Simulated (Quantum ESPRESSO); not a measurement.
Single-point calculation of PtSe$_{2}$ (part 3 of 3)

PtSe$_{2}$ (Fm-3m, 3 atoms in the cell); Kohn-Sham DFT of a periodic cell, PBEsol, DFT+U, GBRV 1.5 PBEsol, spin-polarised (Quantum ESPRESSO 7.5); cutoff 612.26 eV, 3×3×3 k-mesh, cold smearing of 0.025 eV, collinear spins. The structure was built on a prototype by a generator; it need not be a known phase. The run did not end well.

Geometry of the input (Å; fractional positions):
```
0.0000  3.1218  3.1218
3.1218  0.0000  3.1218
3.1218  3.1218  0.0000
Pt 0.0000  0.0000  0.0000
Se 0.2500  0.2500  0.2500
Se 0.7500  0.7500  0.7500
```

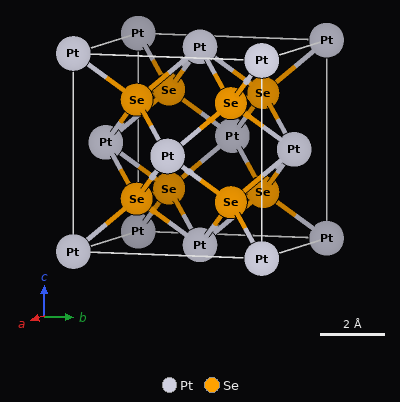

**Figure 1.** The structure (ball-and-stick view of the cell 4 times as large as that of the calculation, set on its symmetry axes, seen slightly off an axis).

### Log, continued
```
     Number of occupied Hubbard levels =    8.7350

     negative rho (up, down):  9.240E-02 8.315E-02

     HUBBARD ENERGY =    0.1019  (Ry)

     total energy              =    -296.67706282 Ry
     estimated scf accuracy    <       0.00198317 Ry

     total magnetization       =     4.00 Bohr mag/cell
     absolute magnetization    =     4.02 Bohr mag/cell

     iteration #112     ecut=    45.00 Ry     beta= 0.30
     Davidson diagonalization with overlap

---- Real-time Memory Report at c_bands before calling an iterative solver
           229 MiB given to the printing process from OS
            91 MiB allocation reported by mallinfo(arena+hblkhd)
------------------
     ethr =  3.29E-08,  avg # of iterations =  4.6

     =================== HUBBARD OCCUPATIONS ===================
     ------------------------ ATOM    1 ------------------------
     Tr[ns(  1)] (up, down, total) =   4.95984  3.78241  8.74225
     Atomic magnetic moment for atom   1 =   1.17743
     SPIN  1
     eigenvalues:
       0.990  0.991  0.992  0.993  0.994
     eigenvectors (columns):
      -0.890  0.453  0.037 -0.046 -0.000
       0.355  0.681  0.115 -0.064 -0.626
      -0.031  0.056 -0.877  0.448 -0.164
      -0.285 -0.571  0.113 -0.005 -0.762
      -0.006  0.041  0.451  0.891  0.033
     occupation matrix ns (before diag.):
       0.990  0.000 -0.000 -0.000 -0.000
       0.000  0.992  0.000  0.001 -0.000
      -0.000  0.000  0.992  0.000  0.000
      -0.000  0.001  0.000  0.993 -0.000
      -0.000 -0.000  0.000 -0.000  0.993
     SPIN  2
     eigenvalues:
       0.175  0.838  0.872  0.920  0.977
     eigenvectors (columns):
       0.070 -0.001  0.002 -0.008  0.998
      -0.646  0.114  0.001 -0.754  0.039
      -0.090 -0.954  0.279 -0.067  0.005
      -0.755  0.017 -0.028  0.653  0.058
       0.005  0.278  0.960  0.039 -0.002
     occupation matrix ns (before diag.):
       0.974  0.036  0.005  0.042 -0.000
       0.036  0.608 -0.034 -0.363 -0.000
       0.005 -0.034  0.836 -0.049  0.009
       0.042 -0.363 -0.049  0.496  0.003
      -0.000 -0.000  0.009  0.003  0.869

     Number of occupied Hubbard levels =    8.7423

     negative rho (up, down):  9.236E-02 8.314E-02

     HUBBARD ENERGY =    0.0969  (Ry)

     total energy              =    -296.68238053 Ry
     estimated scf accuracy    <       0.00205261 Ry

     total magnetization       =     4.00 Bohr mag/cell
     absolute magnetization    =     4.02 Bohr mag/cell

     iteration #113     ecut=    45.00 Ry     beta= 0.30
     Davidson diagonalization with overlap

---- Real-time Memory Report at c_bands before calling an iterative solver
           229 MiB given to the printing process from OS
            91 MiB allocation reported by mallinfo(arena+hblkhd)
------------------
     ethr =  3.29E-08,  avg # of iterations =  3.8

     =================== HUBBARD OCCUPATIONS ===================
     ------------------------ ATOM    1 ------------------------
     Tr[ns(  1)] (up, down, total) =   4.95946  3.78282  8.74228
     Atomic magnetic moment for atom   1 =   1.17665
     SPIN  1
     eigenvalues:
       0.990  0.991  0.992  0.993  0.993
     eigenvectors (columns):
       0.846  0.531  0.023 -0.050  0.008
      -0.392  0.624  0.117 -0.062 -0.663
       0.024  0.046 -0.859  0.482 -0.167
       0.361 -0.570  0.117 -0.008 -0.728
       0.011  0.044  0.485  0.873  0.039
     occupation matrix ns (before diag.):
       0.990  0.000 -0.000 -0.000 -0.000
       0.000  0.992  0.000  0.001 -0.000
      -0.000  0.000  0.992  0.000  0.000
      -0.000  0.001  0.000  0.992 -0.000
      -0.000 -0.000  0.000 -0.000  0.992
     SPIN  2
     eigenvalues:
       0.173  0.836  0.870  0.926  0.977
     eigenvectors (columns):
       0.072 -0.000  0.002 -0.011  0.997
      -0.684  0.104  0.001 -0.721  0.041
      -0.087 -0.952  0.289 -0.054  0.005
      -0.721  0.019 -0.028  0.690  0.060
       0.006  0.288  0.957  0.037 -0.002
     occupation matrix ns (before diag.):
       0.973  0.039  0.005  0.042 -0.001
       0.039  0.573 -0.036 -0.371  0.000
       0.005 -0.036  0.834 -0.045  0.009
       0.042 -0.371 -0.045  0.535  0.004
      -0.001  0.000  0.009  0.004  0.867

     Number of occupied Hubbard levels =    8.7423

     negative rho (up, down):  9.234E-02 8.299E-02

     HUBBARD ENERGY =    0.1013  (Ry)

     total energy              =    -296.68283234 Ry
     estimated scf accuracy    <       0.00244469 Ry

     total magnetization       =     4.00 Bohr mag/cell
     absolute magnetization    =     4.02 Bohr mag/cell

     iteration #114     ecut=    45.00 Ry     beta= 0.30
     Davidson diagonalization with overlap

---- Real-time Memory Report at c_bands before calling an iterative solver
           229 MiB given to the printing process from OS
            91 MiB allocation reported by mallinfo(arena+hblkhd)
------------------
     ethr =  3.29E-08,  avg # of iterations =  2.6

     =================== HUBBARD OCCUPATIONS ===================
     ------------------------ ATOM    1 ------------------------
     Tr[ns(  1)] (up, down, total) =   4.95945  3.78814  8.74759
     Atomic magnetic moment for atom   1 =   1.17131
     SPIN  1
     eigenvalues:
       0.990  0.991  0.992  0.993  0.993
     eigenvectors (columns):
       0.861 -0.501  0.047 -0.070  0.013
      -0.391 -0.621  0.161 -0.138  0.645
       0.030 -0.086 -0.849  0.460  0.245
       0.323  0.592  0.142 -0.035  0.723
       0.005 -0.070  0.481  0.874  0.003
     occupation matrix ns (before diag.):
       0.990  0.000 -0.000 -0.000 -0.000
       0.000  0.992  0.000  0.001 -0.000
      -0.000  0.000  0.992  0.000  0.000
      -0.000  0.001  0.000  0.992  0.000
      -0.000 -0.000  0.000  0.000  0.992
     SPIN  2
     eigenvalues:
       0.178  0.837  0.871  0.924  0.978
     eigenvectors (columns):
      -0.046  0.004  0.000  0.019  0.999
       0.679 -0.163 -0.071 -0.711  0.045
       0.129  0.947  0.267 -0.121  0.004
       0.721 -0.008 -0.009  0.693  0.020
       0.021 -0.275  0.961 -0.013  0.002
     occupation matrix ns (before diag.):
       0.976  0.026  0.004  0.026  0.001
       0.026  0.578 -0.051 -0.365 -0.011
       0.004 -0.051  0.830 -0.069  0.007
       0.026 -0.365 -0.069  0.537 -0.011
       0.001 -0.011  0.007 -0.011  0.868

     Number of occupied Hubbard levels =    8.7476

     negative rho (up, down):  9.233E-02 8.291E-02

     HUBBARD ENERGY =    0.1082  (Ry)

     total energy              =    -296.67995084 Ry
     estimated scf accuracy    <       0.00204713 Ry

     total magnetization       =     4.00 Bohr mag/cell
     absolute magnetization    =     4.02 Bohr mag/cell

     iteration #115     ecut=    45.00 Ry     beta= 0.30
     Davidson diagonalization with overlap

---- Real-time Memory Report at c_bands before calling an iterative solver
           229 MiB given to the printing process from OS
            91 MiB allocation reported by mallinfo(arena+hblkhd)
------------------
     ethr =  3.29E-08,  avg # of iterations =  3.8

     =================== HUBBARD OCCUPATIONS ===================
     ------------------------ ATOM    1 ------------------------
     Tr[ns(  1)] (up, down, total) =   4.96017  3.78629  8.74646
     Atomic magnetic moment for atom   1 =   1.17387
     SPIN  1
     eigenvalues:
       0.990  0.991  0.992  0.993  0.994
     eigenvectors (columns):
       0.928  0.349 -0.100  0.075  0.024
      -0.315  0.698 -0.219  0.168  0.582
       0.058  0.156  0.861 -0.390  0.280
       0.189 -0.602 -0.138  0.030  0.763
       0.000  0.071 -0.426 -0.902  0.014
     occupation matrix ns (before diag.):
       0.990  0.000 -0.000 -0.000 -0.000
       0.000  0.992  0.000  0.001 -0.000
      -0.000  0.000  0.992  0.000  0.000
      -0.000  0.001  0.000  0.993  0.000
      -0.000 -0.000  0.000  0.000  0.993
     SPIN  2
     eigenvalues:
       0.180  0.841  0.874  0.915  0.978
     eigenvectors (columns):
       0.027  0.006  0.004  0.029 -0.999
      -0.614 -0.256 -0.105 -0.738 -0.040
      -0.171  0.928  0.250 -0.215 -0.005
      -0.770  0.007 -0.005  0.639 -0.002
      -0.027 -0.269  0.963 -0.021  0.001
     occupation matrix ns (before diag.):
       0.977  0.015  0.003  0.015  0.000
       0.015  0.632 -0.059 -0.347 -0.013
       0.003 -0.059  0.827 -0.097  0.005
       0.015 -0.347 -0.097  0.479 -0.015
       0.000 -0.013  0.005 -0.015  0.871

     Number of occupied Hubbard levels =    8.7465

     negative rho (up, down):  9.226E-02 8.289E-02

     HUBBARD ENERGY =    0.1082  (Ry)

     total energy              =    -296.68012691 Ry
     estimated scf accuracy    <       0.00167720 Ry

     total magnetization       =     4.00 Bohr mag/cell
     absolute magnetization    =     4.02 Bohr mag/cell

     iteration #116     ecut=    45.00 Ry     beta= 0.30
     Davidson diagonalization with overlap

---- Real-time Memory Report at c_bands before calling an iterative solver
           229 MiB given to the printing process from OS
            91 MiB allocation reported by mallinfo(arena+hblkhd)
------------------
     ethr =  3.29E-08,  avg # of iterations =  3.2

     =================== HUBBARD OCCUPATIONS ===================
     ------------------------ ATOM    1 ------------------------
     Tr[ns(  1)] (up, down, total) =   4.96050  3.78318  8.74368
     Atomic magnetic moment for atom   1 =   1.17732
     SPIN  1
     eigenvalues:
       0.990  0.992  0.992  0.993  0.994
     eigenvectors (columns):
       0.940  0.319 -0.101  0.067  0.027
      -0.300  0.744 -0.190  0.158  0.544
       0.065  0.141  0.883 -0.362  0.257
       0.152 -0.565 -0.140  0.032  0.798
      -0.003  0.076 -0.393 -0.916  0.022
     occupation matrix ns (before diag.):
       0.990  0.000 -0.000 -0.000 -0.000
       0.000  0.992  0.000  0.001 -0.000
      -0.000  0.000  0.992  0.000  0.000
      -0.000  0.001  0.000  0.993  0.000
      -0.000 -0.000  0.000  0.000  0.993
     SPIN  2
     eigenvalues:
       0.177  0.842  0.875  0.911  0.978
     eigenvectors (columns):
      -0.027 -0.001 -0.001  0.003  1.000
       0.568 -0.265 -0.122 -0.769  0.018
       0.165  0.939  0.193 -0.232  0.006
       0.805  0.003  0.010  0.593  0.020
       0.030 -0.219  0.974 -0.057  0.002
     occupation matrix ns (before diag.):
       0.977  0.012  0.004  0.017  0.001
       0.012  0.669 -0.051 -0.336 -0.012
       0.004 -0.051  0.829 -0.098  0.004
       0.017 -0.336 -0.098  0.435 -0.018
       0.001 -0.012  0.004 -0.018  0.873

     Number of occupied Hubbard levels =    8.7437

     negative rho (up, down):  9.249E-02 8.283E-02

     HUBBARD ENERGY =    0.1071  (Ry)

     total energy              =    -296.68006188 Ry
     estimated scf accuracy    <       0.00172176 Ry

     total magnetization       =     4.00 Bohr mag/cell
     absolute magnetization    =     4.02 Bohr mag/cell

     iteration #117     ecut=    45.00 Ry     beta= 0.30
     Davidson diagonalization with overlap

---- Real-time Memory Report at c_bands before calling an iterative solver
           229 MiB given to the printing process from OS
            91 MiB allocation reported by mallinfo(arena+hblkhd)
------------------
     ethr =  3.29E-08,  avg # of iterations =  3.4

     =================== HUBBARD OCCUPATIONS ===================
     ------------------------ ATOM    1 ------------------------
     Tr[ns(  1)] (up, down, total) =   4.96039  3.78537  8.74576
     Atomic magnetic moment for atom   1 =   1.17503
     SPIN  1
     eigenvalues:
       0.990  0.992  0.992  0.993  0.994
     eigenvectors (columns):
       0.920 -0.383  0.063 -0.050 -0.003
      -0.315 -0.715  0.161 -0.090 -0.596
       0.040 -0.102 -0.881  0.415 -0.198
       0.228  0.574  0.115 -0.007 -0.778
       0.003 -0.041  0.425  0.904  0.025
     occupation matrix ns (before diag.):
       0.990  0.000 -0.000 -0.000 -0.000
       0.000  0.992  0.000  0.001 -0.000
      -0.000  0.000  0.992  0.000  0.000
      -0.000  0.001  0.000  0.993 -0.000
      -0.000 -0.000  0.000 -0.000  0.993
     SPIN  2
     eigenvalues:
       0.178  0.841  0.874  0.915  0.978
     eigenvectors (columns):
      -0.061 -0.003  0.004  0.000 -0.998
       0.618  0.160 -0.006 -0.768 -0.038
       0.114 -0.948  0.277 -0.108 -0.003
       0.775  0.012 -0.032  0.629 -0.047
      -0.002  0.275  0.960  0.047  0.003
     occupation matrix ns (before diag.):
       0.975  0.030  0.005  0.038 -0.000
       0.030  0.631 -0.041 -0.353 -0.002
       0.005 -0.041  0.836 -0.064  0.009
       0.038 -0.353 -0.064  0.472  0.002
      -0.000 -0.002  0.009  0.002  0.871

     Number of occupied Hubbard levels =    8.7458

     negative rho (up, down):  9.255E-02 8.273E-02

     HUBBARD ENERGY =    0.1050  (Ry)

     total energy              =    -296.66258666 Ry
     estimated scf accuracy    <       0.00196243 Ry

     total magnetization       =     4.00 Bohr mag/cell
     absolute magnetization    =     4.02 Bohr mag/cell

     iteration #118     ecut=    45.00 Ry     beta= 0.30
     Davidson diagonalization with overlap

---- Real-time Memory Report at c_bands before calling an iterative solver
           229 MiB given to the printing process from OS
            91 MiB allocation reported by mallinfo(arena+hblkhd)
------------------
     ethr =  3.29E-08,  avg # of iterations =  4.9

     =================== HUBBARD OCCUPATIONS ===================
     ------------------------ ATOM    1 ------------------------
     Tr[ns(  1)] (up, down, total) =   4.96142  3.73994  8.70136
     Atomic magnetic moment for atom   1 =   1.22148
     SPIN  1
     eigenvalues:
       0.990  0.992  0.992  0.993  0.994
     eigenvectors (columns):
       0.966 -0.208  0.142  0.057 -0.022
      -0.233 -0.824  0.239  0.167 -0.427
       0.097 -0.212 -0.896 -0.280 -0.255
       0.061  0.476  0.132  0.027 -0.867
      -0.010 -0.082  0.321 -0.943 -0.026
     occupation matrix ns (before diag.):
       0.990  0.000 -0.000 -0.000 -0.000
       0.000  0.992  0.000  0.001 -0.000
      -0.000  0.000  0.992  0.000  0.000
      -0.000  0.001  0.000  0.994  0.000
      -0.000 -0.000  0.000  0.000  0.993
     SPIN  2
     eigenvalues:
       0.141  0.848  0.882  0.891  0.978
     eigenvectors (columns):
      -0.013  0.002  0.007 -0.002 -1.000
       0.414  0.401 -0.187  0.796 -0.008
       0.193 -0.894  0.132  0.381 -0.004
       0.889  0.002  0.030 -0.456 -0.010
       0.026  0.198  0.973  0.115  0.007
     occupation matrix ns (before diag.):
       0.978  0.005  0.002  0.010 -0.000
       0.005  0.755 -0.044 -0.276 -0.010
       0.002 -0.044  0.828 -0.129  0.003
       0.010 -0.276 -0.129  0.298 -0.018
      -0.000 -0.010  0.003 -0.018  0.880

     Number of occupied Hubbard levels =    8.7014

     negative rho (up, down):  9.244E-02 8.290E-02

     HUBBARD ENERGY =    0.1073  (Ry)

     total energy              =    -296.67130273 Ry
     estimated scf accuracy    <       0.00110117 Ry

     total magnetization       =     4.00 Bohr mag/cell
     absolute magnetization    =     4.02 Bohr mag/cell

     iteration #119     ecut=    45.00 Ry     beta= 0.30
     Davidson diagonalization with overlap

---- Real-time Memory Report at c_bands before calling an iterative solver
           229 MiB given to the printing process from OS
            91 MiB allocation reported by mallinfo(arena+hblkhd)
------------------
     ethr =  3.29E-08,  avg # of iterations =  4.0

     =================== HUBBARD OCCUPATIONS ===================
     ------------------------ ATOM    1 ------------------------
     Tr[ns(  1)] (up, down, total) =   4.96069  3.78357  8.74427
     Atomic magnetic moment for atom   1 =   1.17712
     SPIN  1
     eigenvalues:
       0.990  0.992  0.992  0.993  0.994
     eigenvectors (columns):
       0.938 -0.331  0.086  0.055  0.012
      -0.293 -0.744  0.183  0.125  0.558
       0.054 -0.133 -0.883 -0.385  0.226
       0.176  0.563  0.124  0.014  0.798
      -0.003 -0.057  0.404 -0.913 -0.006
     occupation matrix ns (before diag.):
       0.990  0.000 -0.000 -0.000 -0.000
       0.000  0.992  0.000  0.001 -0.000
      -0.000  0.000  0.992  0.000  0.000
      -0.000  0.001  0.000  0.993 -0.000
      -0.000 -0.000  0.000 -0.000  0.993
     SPIN  2
     eigenvalues:
       0.175  0.843  0.876  0.912  0.978
     eigenvectors (columns):
       0.048  0.003  0.003 -0.005  0.999
      -0.583 -0.215 -0.057  0.781  0.032
      -0.141  0.943  0.249  0.172  0.004
      -0.799 -0.005 -0.017 -0.600  0.035
      -0.012 -0.256  0.967 -0.009 -0.001
     occupation matrix ns (before diag.):
       0.976  0.023  0.005  0.030  0.000
       0.023  0.658 -0.046 -0.343 -0.007
       0.005 -0.046  0.834 -0.083  0.007
       0.030 -0.343 -0.083  0.442 -0.007
       0.000 -0.007  0.007 -0.007  0.874

     Number of occupied Hubbard levels =    8.7443

     negative rho (up, down):  9.286E-02 8.232E-02

     HUBBARD ENERGY =    0.0607  (Ry)

     total energy              =    -296.59739806 Ry
     estimated scf accuracy    <       0.00213312 Ry

     total magnetization       =     4.00 Bohr mag/cell
     absolute magnetization    =     4.02 Bohr mag/cell

     iteration #120     ecut=    45.00 Ry     beta= 0.30
     Davidson diagonalization with overlap

---- Real-time Memory Report at c_bands before calling an iterative solver
           229 MiB given to the printing process from OS
            91 MiB allocation reported by mallinfo(arena+hblkhd)
------------------
     ethr =  3.29E-08,  avg # of iterations =  7.0

     =================== HUBBARD OCCUPATIONS ===================
     ------------------------ ATOM    1 ------------------------
     Tr[ns(  1)] (up, down, total) =   4.96222  3.71333  8.67554
     Atomic magnetic moment for atom   1 =   1.24889
     SPIN  1
     eigenvalues:
       0.990  0.992  0.992  0.993  0.995
     eigenvectors (columns):
       0.971  0.153 -0.177  0.043  0.017
      -0.175  0.949 -0.085  0.161  0.191
       0.160  0.083  0.947 -0.106  0.246
      -0.023 -0.224 -0.217  0.058  0.948
      -0.005  0.141 -0.137 -0.979  0.061
     occupation matrix ns (before diag.):
       0.990  0.000 -0.000  0.000 -0.000
       0.000  0.992  0.000  0.000 -0.000
      -0.000  0.000  0.992  0.001  0.000
       0.000  0.000  0.001  0.994  0.000
      -0.000 -0.000  0.000  0.000  0.993
     SPIN  2
     eigenvalues:
       0.092  0.867  0.884  0.892  0.978
     eigenvectors (columns):
       0.035 -0.027  0.022 -0.001  0.999
       0.157 -0.627  0.759 -0.060 -0.039
       0.248  0.705  0.559  0.359 -0.002
       0.954 -0.064 -0.261 -0.126 -0.030
       0.044 -0.324 -0.204  0.923 -0.004
     occupation matrix ns (before diag.):
       0.977 -0.008 -0.007 -0.030 -0.002
      -0.008  0.858 -0.023 -0.119 -0.009
      -0.007 -0.023  0.828 -0.187 -0.002
      -0.030 -0.119 -0.187  0.163 -0.034
      -0.002 -0.009 -0.002 -0.034  0.887

     Number of occupied Hubbard levels =    8.6755

     negative rho (up, down):  9.270E-02 8.268E-02

     HUBBARD ENERGY =    0.1124  (Ry)

     total energy              =    -296.64354746 Ry
     estimated scf accuracy    <       0.00771065 Ry

     total magnetization       =     4.00 Bohr mag/cell
     absolute magnetization    =     4.02 Bohr mag/cell

     End of self-consistent calculation

     convergence NOT achieved after 120 iterations: stopping

=------------------------------------------------------------------------------=
   JOB DONE.
=------------------------------------------------------------------------------=
```

### Outcome

```tsv
quantity	value
outcome	not converged
space group (tolerance 0.01 Å)	Fm-3m (225)
hardware	1 thread of Arm Neoverse V1, 24 GiB of memory available, shared host
wall time	7.7 min
peak memory	0.22 GiB
```

Settings chosen away from the usual ones: smearing set to cold (from gaussian); width set to 0.025 (from 0.05); verbose set to true; mixing_mode set to local-TF. The run did not converge. Its last values are not results. Notes on the run: negative rho. Points of doubt noted for this run: coarse mesh.
